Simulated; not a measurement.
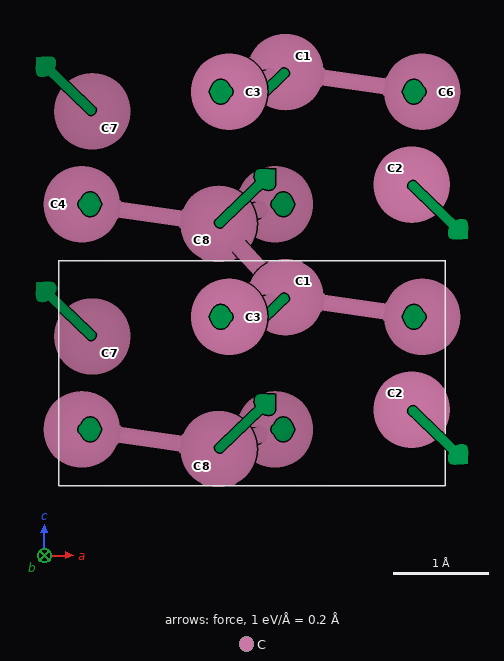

Starting geometry of crystalline C (a generated structure, set up in Cmce) (coarse preliminary run) with the computed forces as green arrows. The picture is a ball-and-stick view of the cell of the calculation, repeated 1 × 1 × 2 with one cell outlined, seen along the b axis.

All numbers below come from DFT PBE, scalar-relativistic, plane waves, PAW.

Input
```yaml
crystal:
  lattice:
    - [2.46066458, -3.60517686, 0.0]
    - [2.46066458, 3.60517686, 0.0]
    - [0.0, 0.0, 2.36961274]
  atoms:
    - { symbol: C, position: [0.5864487, 0.4135513, 0.83723204] }
    - { symbol: C, position: [0.9135513, 0.0864487, 0.33723204] }
    - { symbol: C, position: [0.44074576, 0.05925424, 0.75] }
    - { symbol: C, position: [0.05925424, 0.44074576, 0.25] }
    - { symbol: C, position: [0.55925424, 0.94074576, 0.25] }
    - { symbol: C, position: [0.94074576, 0.55925424, 0.75] }
    - { symbol: C, position: [0.0864487, 0.9135513, 0.66276796] }
    - { symbol: C, position: [0.4135513, 0.5864487, 0.16276796] }
basis:
  ecutwfc: 420
kpoints:
  mp_grid: { grid: [4, 4, 8] }
hamiltonian:
  xc: pbe
scf:
  occupations: { method: gaussian, width: 0.1 }
  lower_state_search: "off"
output:
  forces: true
  stress: true
  eigenvalues: true
relax:
  adjacent_minimum: "off"
  f_tol: 0.04
  max_steps: 70
  cell: { stress_tol: 0.4 }
```

Run as
```bash
dft run input.yaml --threads 1 --pin off --max-ram 2560MiB --backend cpu --events-out ev --progress --plain --runs-dir out
```

> Is this structure relaxed? If not, where do the atoms go?

It isn't relaxed: the largest force vector, on C atoms, is 6.15 eV/Å. The atoms end up moving mostly along the starting forces (cosine between the two patterns 0.89). The largest moves relative to the cell, 0.28 Å, are those of C1, C2, C7 and C8. C1 goes along [−1 1 −3]. The drawn cell changes as follows: a = b 4.365 → 4.374 Å (+0.2 %), c 2.370 → 2.526 Å (+6.6 %), γ 111.4° → 109.5°; the volume changes by +8.4 %. Some distances before and after: C1–C8 2.027 → 1.547 Å, C1–C3 1.457 → 1.546 Å, C1–C8 (another image) 1.466 → 1.547 Å. New near contacts form: C1–C8 (2.03 → 1.55 Å), C2–C7 (2.03 → 1.55 Å). Bond angles that change, for instance: C3–C1–C8 120.9° → 109.5°, C1–C3–C5 100.8° → 109.5°, C1–C3–C7 117.8° → 109.5°. The space group (tolerance 0.01 Å) goes from Cmce (No. 64) to Fd-3m (No. 227). Over 5 accepted moves (7 points after the start) the energy falls by 800 meV per atom. Largest force component: 5.4 eV/Å at the start, 0.0012 eV/Å at the end. The pressure goes from 66.40 to 0.05 GPa. At 2 points the geometry stayed and the basis and grid were re-selected for the new cell (energy shift of 4.6 meV per atom at most each time). Cost: 52 s on 1 thread of Intel(R) Xeon(R) Processor @ 2.50GHz (Skylake/Cascade Lake), on a shared host, peak memory 0.34 GiB.
